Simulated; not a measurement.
System: KBr, space group Fm-3m (No. 225) (one of a set of cubic test structures, which need not be the stable phase).

How it was computed, with a development build: equation of state of a cubic crystal from periodic Kohn-Sham density functional theory without spin, third-order Birch-Murnaghan fit to the free energies; pressure corrected for the finite basis. Level: HSE06.

| setting | value |
| --- | --- |
| structure type | rock salt |
| atoms in cell | 2 |
| space group number | 225 |
| lattice centring | face-centred primitive |
| k mesh | 4×4×4 |
| occupation method | Fermi–Dirac |
| occupation width | 0.05 eV |
| wave cutoff | 680 eV |
| datasets | hand-made PAW |
| density tolerance | 1e-10 eV |
| bands | 17 |
| density cutoff ratio | 4 |
| search for lower states | default |
| exchange singularity | regularized |

What does the calculation give for the energy above the lowest point and pressure against volume? The volume takes the values 34.59, 35.72, 36.84, 37.97, 39.10 Å³/atom.

A third-order Birch–Murnaghan fit gives V0 = 37.02 Å³/atom, B0 = 14.2 GPa and B′ = 4.9. The energy above the lowest point is 8.10 meV/atom at volume 34.59 Å³/atom and 4.60 meV/atom at 39.10 Å³/atom; the lowest computed point is at volume 36.84 Å³/atom (0.00 meV/atom). The pressure falls from 1.144 GPa at volume 34.59 Å³/atom to −0.680 GPa at 39.10 Å³/atom, and changes sign near 37.0 Å³/atom.

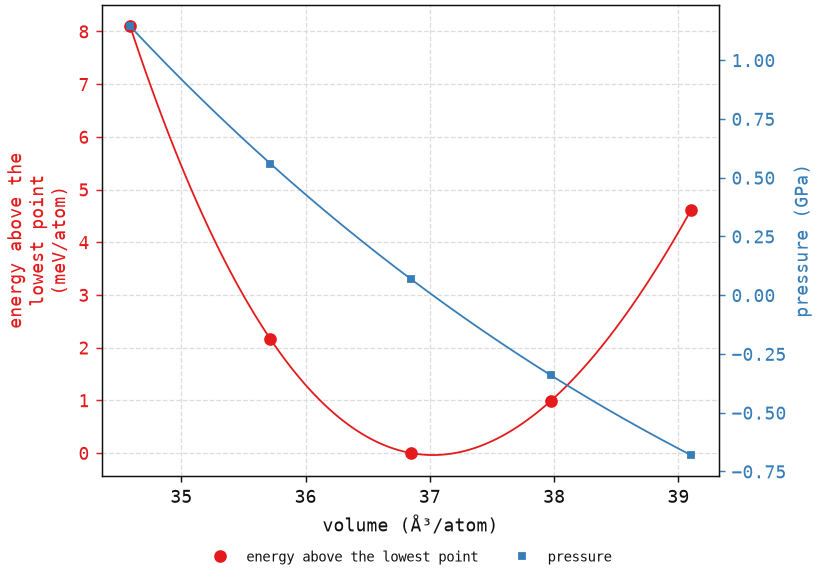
